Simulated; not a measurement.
**Rh: density, localisation and related maps**

```yaml
crystal:
  lattice:
    - [3.07277, 0.00000, 0.00000]
    - [0.00000, 3.07277, 0.00000]
    - [0.00000, 0.00000, 3.07277]
  atoms:
    - { symbol: Rh, position: [0.00000, 0.00000, 0.00000] }
    - { symbol: Rh, position: [0.50000, 0.50000, 0.50000] }
```

Space group Im-3m; set up as Rh, bcc; a generated structure, not necessarily the stable one; spin-polarised.

Level of theory: DFT, PBE, plane waves (420 eV) with PAW, scalar-relativistic.

The density is the valence pseudo-density of a PAW calculation; it isn't the true density close to the nuclei.

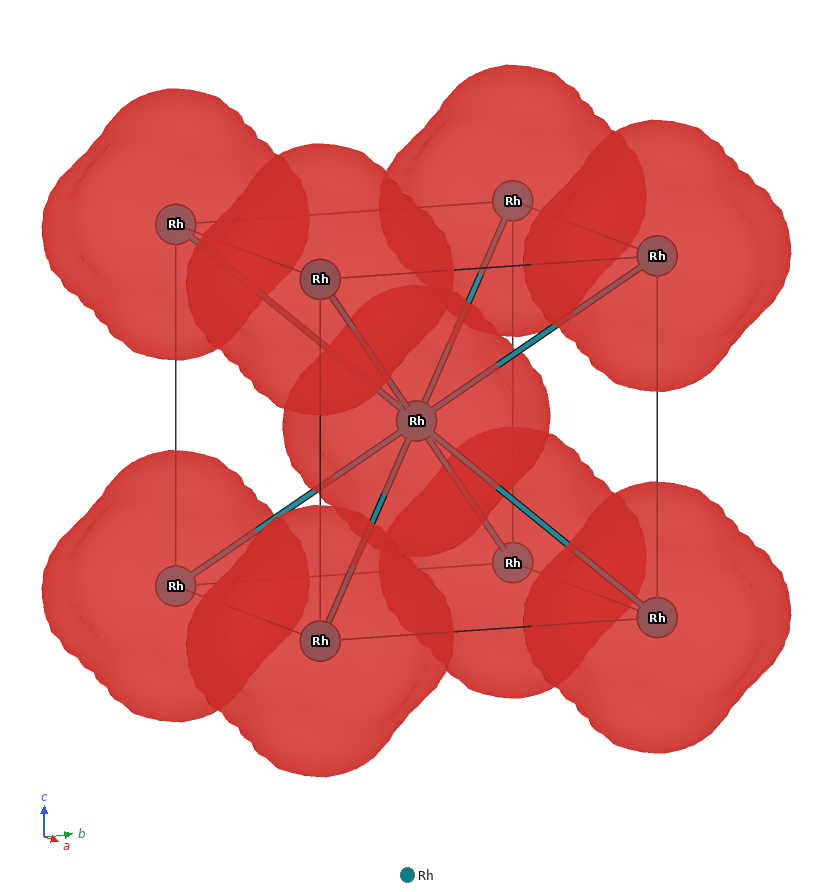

Figure 1. Isosurface of the spin density at +0.02 e/Å³ (red), seen slightly off an axis. Sticks mark near contacts.

**Where is the spin, and how is it ordered?**

The largest spin moments sit on Rh: +0.5 μB (×2) in one cell of 2 atoms: parallel main moments, as they must be, since the calculation's own cell holds one magnetic site. The cell of the calculation (1 atoms) carries 0.5 μB of net spin moment.

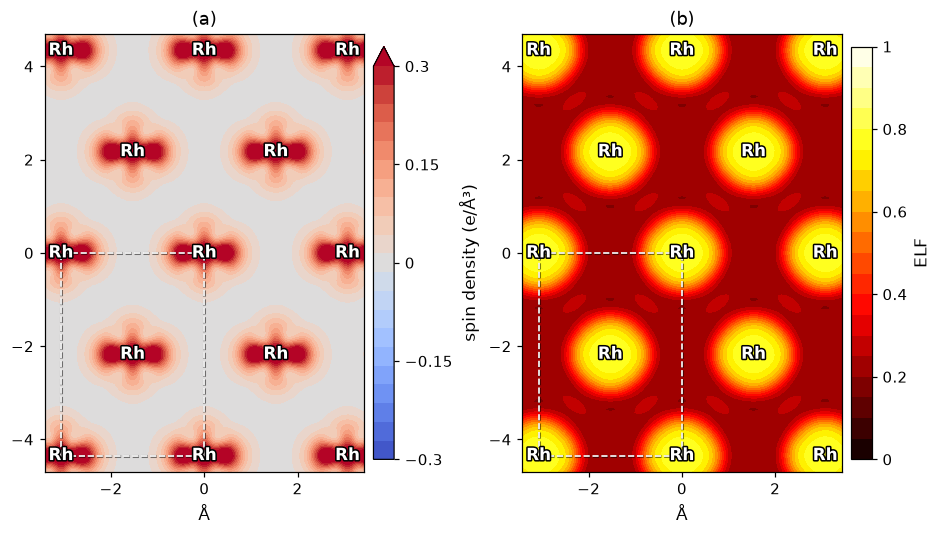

Figure 2. (a) magnetisation density (up minus down); (b) ELF on the (101) plane of the conventional cell.

**Describe what can be read from this map.**

The section cuts through Rh sites.
Rh–Rh (2.66 Å): the ELF is about 0.25 at the midpoint: no shared electron pair shows on this line.
The features right at Rh lie inside the PAW spheres, where the map follows smoothed inner orbitals and isn't to be read closely.

**Does the calculation give a band gap?**

It is gapless in this calculation (a metal or semimetal).

Cost: a run of the calculation behind this took 8.6 s on 2 threads of AMD EPYC 7R43 (Zen 3), with a peak memory of 0.43 GiB. Command: `dft run input.yaml --threads 2 --pin off --max-ram 6144MiB --backend cpu --events-out ev --progress --plain --runs-dir out`. The host was shared, so the time is rough. The program was a development build.
